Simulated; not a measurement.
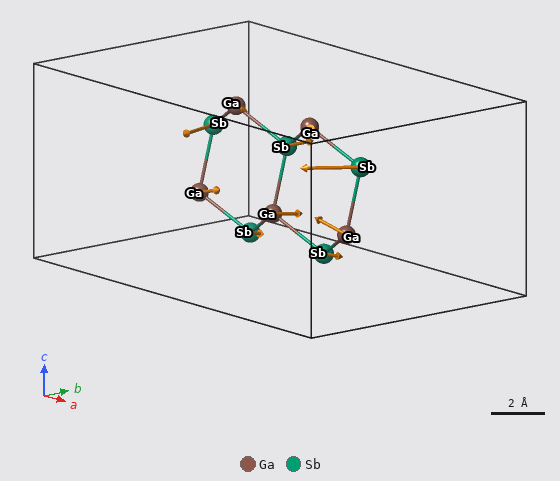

A relaxation of a wire of composition GaSb. The starting structure is drawn; orange arrows show the displacements (the part carried along by the change of the cell is left out), at their true length.

A ball-and-stick model of the cell of the calculation, with the vacuum cut short, seen from a free direction.

Case: armchair ribbon, 5 formula units a period.

Theory: DFT PBE, scalar-relativistic, plane waves, PAW. Set-up: plane-wave cutoff 420 eV; k-point mesh 1 × 1 × 5; occupations gaussian; smearing width 0.05 eV; no spin polarisation; cell relaxed at fixed a, b, alpha, beta, gamma; force threshold 0.02 eV/Å; at most 45 steps.

### Which element moves most?

Antimony: up to 2.42 Å, against 1.64 Å for gallium.

### What happened in the run?

Over 20 accepted moves (23 points after the start) the energy falls by 2.369 eV per cell of the calculation. Largest force component: 0.64 eV/Å at the start, 0.0075 eV/Å at the end. The line search rejected the trial steps at points 18, 21 of the run, counted from 0. The SCF was repeated once at an unchanged geometry on a basis and grid sized afresh for the cell, which shifted the energy by 4.4 meV per cell of the calculation at most. The largest moves relative to the centre of the atoms, 2.42 Å, are those of Sb atoms. By element the largest moves are Sb 2.42 Å, Ga 1.64 Å. Along the periodic axis the drawn cell goes c 7.579 → 7.035 Å (−7.2 %). Near-neighbour distances that change, for instance: Ga–Sb 2.621 → 2.487 Å, Ga–Sb 2.621 → 2.683 Å, Ga–Sb 2.621 → 2.584 Å, Ga–Sb 2.621 → 2.636 Å. Bond angles that change, for instance: Sb–Ga–Sb 113.2° → 166.4°, Ga–Sb–Ga 113.2° → 74.1°, Ga–Sb–Ga 113.2° → 80.7°. Cost: 4.7 min on 4 threads of Arm Neoverse V2, on a shared host, peak memory 1.9 GiB.
